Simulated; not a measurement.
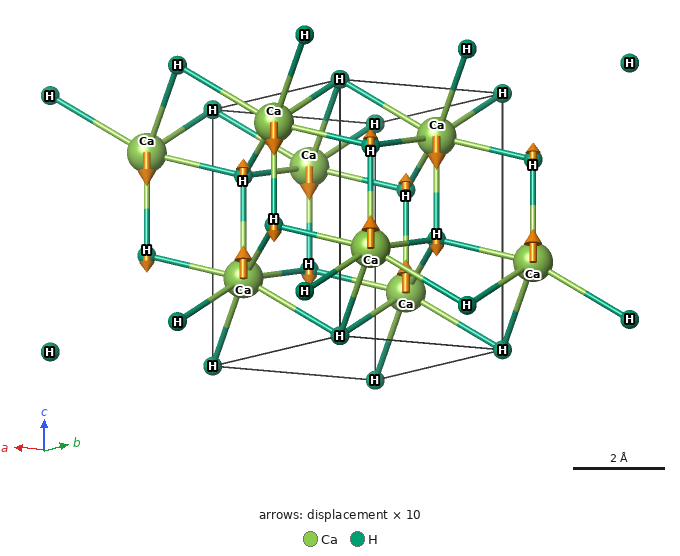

This is a relaxation of crystalline Ca$_{2}$H$_{3}$ (built on the A-type sesquioxide_164 type) (coarse preliminary run). The starting structure is drawn; orange arrows show the displacements, 10 times their true length.

The picture is a ball-and-stick view of the cell of the calculation, repeated 2 × 2 × 1 with one cell outlined, seen from a free direction.

Case: A-type sesquioxide type (P-3m1, No. 164).

All numbers below come from DFT PBE, scalar-relativistic, plane waves, PAW. (plane-wave cutoff 420 eV; k-point mesh 6 × 6 × 4; occupations gaussian; smearing width 0.1 eV; no spin polarisation; cell and atoms relaxed; force threshold 0.04 eV/Å; at most 70 steps)

Question: What did the optimiser do to the structure, and how much energy did it gain?

Answer: After 1 accepted move (3 points after the start) the energy has fallen by 10.4 meV per atom. Largest force component: 0.54 eV/Å at the start, 0.039 eV/Å at the end. Pressure: −0.67 GPa at the start and −0.26 GPa at the end. The line search rejected the trial step at point 1 of the run, counted from 0. At 1 point the geometry stayed and the basis and grid were re-selected for the new cell (energy shift of less than 0.05 meV per atom at most each time). The largest moves relative to the cell, 0.077 Å, are those of Ca atoms. By element the largest moves are Ca 0.077 Å, H 0.040 Å. The volume changes by −0.1 %, with a = b 3.784 → 3.783 Å (0.0 %), c 5.887 → 5.881 Å (−0.1 %). Among the contacts that change: Ca–H 2.618 → 2.660 Å, Ca–H 2.355 → 2.315 Å, Ca–H 2.278 → 2.248 Å. Bond angles that change, for instance: Ca–H–Ca 106.5° → 103.7°, H–Ca–H 73.5° → 76.3°, H–Ca–H 112.3° → 114.6°. The space group stays P-3m1 (No. 164). The run took 8 s on 1 thread of Arm Neoverse V1 (shared host), peak memory 0.32 GiB.
